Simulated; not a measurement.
Input

```
crystal:
  lattice:
    - [3.7600005659, 0.0, 0.0]
    - [0.0, 3.7600005659, 0.0]
    - [0.0, 0.0, 3.7600005659]
  atoms:
    - { symbol: La, position: [0.0, 0.0, 0.0] }
    - { symbol: Ag, position: [0.5, 0.5, 0.5] }
basis:
  ecutwfc: 420
kpoints:
  mp_grid: { grid: [12, 12, 12] }
hamiltonian:
  xc: pbe
scf:
  occupations: { method: gaussian, width: 0.1 }
output:
  forces: true
  stress: true
  eigenvalues: true
  write_density: true
  write_potential: true
  elf: true
  volumetric_format: npy
relax:
  adjacent_minimum: "off"
  f_tol: 0.005
  max_steps: 80
  cell: { stress_tol: 0.05 }
```

Launched as:

```sh
dft run input.yaml --threads 4 --pin off --max-ram 10240MiB --backend cpu --events-out ev --progress --plain --runs-dir out
```

Below, planes, directions and counts refer to the conventional cell (a = 3.83 Å, b = 3.83 Å, c = 3.83 Å, α = 90.00°, β = 90.00°, γ = 90.00°).

The fields are those of the run's last geometry, not of the input's.

Space group Pm-3m; a generated structure, not necessarily the stable one; built by placing these elements on a known structure type.

Level of theory: DFT PBE, scalar-relativistic, plane waves, PAW.

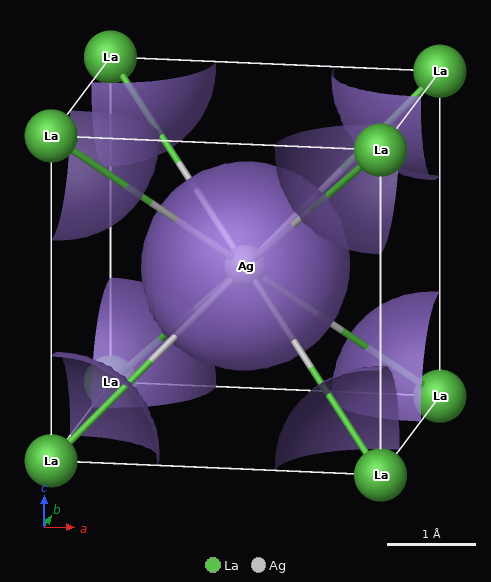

LaAg. Isosurface of the valence pseudo-density at 0.3 e/Å³ (purple), seen slightly off an axis. Sticks mark near contacts.

Core electrons are frozen (PAW), and the valence fields are smoothed inside the atomic spheres.

Which contacts does the surface bridge?

Answer. At this value the density breaks into separate islands; it holds about 80 % of the electrons treated as valence (semicore included). It bridges none of the near contacts. It is pinched off along the sampled La–Ag (3.32 Å) contacts. On the grid the lowest density along these lines, outside the cores, is 0.14 e/Å³ (La–Ag, 3.32 Å).

Metal or insulator at this level of theory?

Answer. It has no gap at the Fermi level in this calculation.

The PBE cell relaxation behind this (2 atoms in its input) took 8.1 s of wall time on 4 threads of Arm Neoverse V2, with a peak memory of 0.43 GiB. The host was shared, and the program was a development build.
